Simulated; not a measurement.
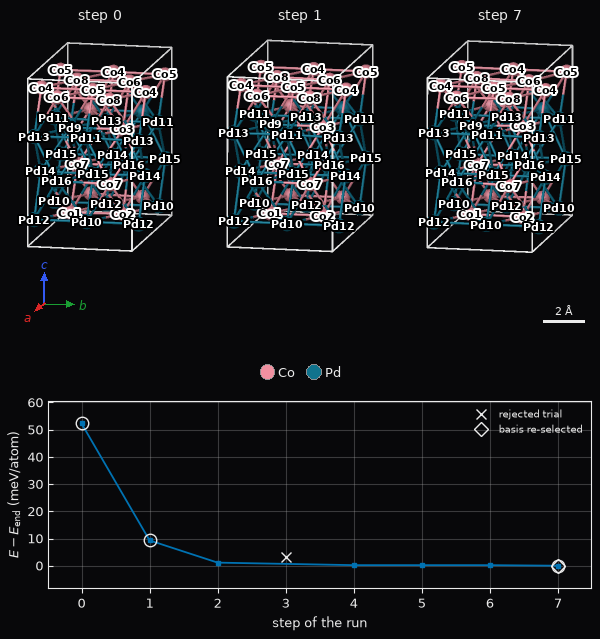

Frames of a relaxation of a crystal of CoPd (a generated structure, set up in P1) (coarse preliminary run), marked on the history of the run. A ball-and-stick model of the larger cell on standard axes (2 times the calculation's cell), seen slightly off an axis.

Case: elements placed on the hcp lattice at random.

The calculation used DFT PBE, scalar-relativistic, plane waves, PAW.

The input:
```yaml
crystal:
  lattice:
    - [2.66409818, -4.61435338, 0.0]
    - [2.66409818, 4.61435338, 0.0]
    - [0.0, 0.0, 8.52511418]
  atoms:
    - { symbol: Co, position: [0.334404085, 0.1726151675, 0.1201027062], spin: 3.0 }
    - { symbol: Co, position: [0.8269582799, 0.1630624981, 0.1256816003], spin: 3.0 }
    - { symbol: Co, position: [0.829686545, 0.1626229088, 0.628660002], spin: 3.0 }
    - { symbol: Co, position: [0.6617341872, 0.3335768126, 0.8768885061], spin: 3.0 }
    - { symbol: Co, position: [0.1670662512, 0.3277336277, 0.8740734021], spin: 3.0 }
    - { symbol: Co, position: [0.660879529, 0.8247758834, 0.8787196961], spin: 3.0 }
    - { symbol: Co, position: [0.1622299759, 0.842412871, 0.3751643705], spin: 3.0 }
    - { symbol: Co, position: [0.1622801431, 0.8269036164, 0.8770689245], spin: 3.0 }
    - { symbol: Pd, position: [0.3352604821, 0.1692591104, 0.6271388982] }
    - { symbol: Pd, position: [0.3314816435, 0.6678743082, 0.1258381433] }
    - { symbol: Pd, position: [0.3400190821, 0.674932124, 0.6265724711] }
    - { symbol: Pd, position: [0.8336887625, 0.6672082666, 0.1246530085] }
    - { symbol: Pd, position: [0.8333498685, 0.6714593541, 0.620722422] }
    - { symbol: Pd, position: [0.6677412338, 0.3299110257, 0.3783517334] }
    - { symbol: Pd, position: [0.162566137, 0.3258213559, 0.3720628317] }
    - { symbol: Pd, position: [0.6667835123, 0.8283590129, 0.3784768533] }
  symmetry: { detect: false }
basis:
  ecutwfc: 420
kpoints:
  mp_grid: { grid: [3, 3, 2], shift: [0.0, 0.0, 0.5] }
hamiltonian:
  xc: pbe
scf:
  occupations: { method: gaussian, width: 0.1 }
  lower_state_search: "off"
output:
  forces: true
  stress: true
  eigenvalues: true
  populations: true
magnetization:
  spin_polarized: true
relax:
  adjacent_minimum: "off"
  f_tol: 0.04
  max_steps: 50
  cell: { stress_tol: 0.3 }
```

Run as
```bash
dft run input.yaml --threads 4 --pin off --max-ram 9216MiB --backend cpu --events-out ev --progress --plain --runs-dir out
```

### What happens along the run?

The energy falls by 52.3 meV per atom in 5 accepted moves (7 points after the start). Largest force component: 2 eV/Å at the start, 0.0011 eV/Å at the end. Pressure: 5.08 GPa at the start and 0.00 GPa at the end. The line search rejected the trial step at point 3 of the run, counted from 0. At 1 point the geometry stayed and the basis and grid were re-selected for the new cell (energy shift of 0.2 meV per atom at most each time). Pd13 moves most relative to the cell: 0.17 Å along [−1 −1 3]. By element the largest moves are Pd 0.17 Å, Co 0.15 Å. The drawn cell changes as follows: a 9.229 → 9.288 Å (+0.6 %), b 5.328 → 5.348 Å (+0.4 %), c 8.525 → 8.616 Å (+1.1 %), β 90.0° → 90.6°; the volume changes by +2.1 %. Near-neighbour distances that change, for instance: Co7–Pd13 2.586 → 2.818 Å, Co3–Pd14 2.619 → 2.850 Å, Co4–Co6 2.620 → 2.834 Å, Pd13–Pd16 2.548 → 2.753 Å. The space group (tolerance 0.01 Å) goes from P1 (No. 1) to Cm (No. 8). Energy changes below include the shifts from bases selected anew. From step 0 to 1: Pd13 moves most (0.12 Å), volume +2.7 %, energy −43.0 meV per atom. From step 1 to 7: Co6 moves most (0.09 Å), volume −0.6 %, energy −9.3 meV per atom.

| step | E − E(0), meV/atom | largest force component, eV/Å | pressure, GPa | volume, Å³/atom | note |
| --- | --- | --- | --- | --- | --- |
| 0 | 0.00 | 2.0376 | 5.08 | 13.100 |  |
| 1 | -42.99 | 0.5076 | -1.19 | 13.453 |  |
| 2 | -51.15 | 0.1105 | 1.82 | 13.249 |  |
| 3 | -49.09 | 0.1383 | -3.13 | 13.619 | rejected |
| 4 | -52.08 | 0.0105 | 0.01 | 13.373 |  |
| 5 | -52.08 | 0.0030 | 0.00 | 13.374 |  |
| 6 | -52.08 | 0.0011 | 0.00 | 13.375 |  |
| 7 | -52.28 | 0.0011 | 0.00 | 13.375 | same geometry, new basis |

Limits of the set-up: the k-point mesh may be coarse for a cell with partly filled bands.

The PBE cell relaxation behind this (16 atoms in its input) needed 7.2 min on 4 threads of Intel Xeon Platinum 8375C (Ice Lake), with a peak memory of 1.4 GiB. The host was shared, and the program was a development build.
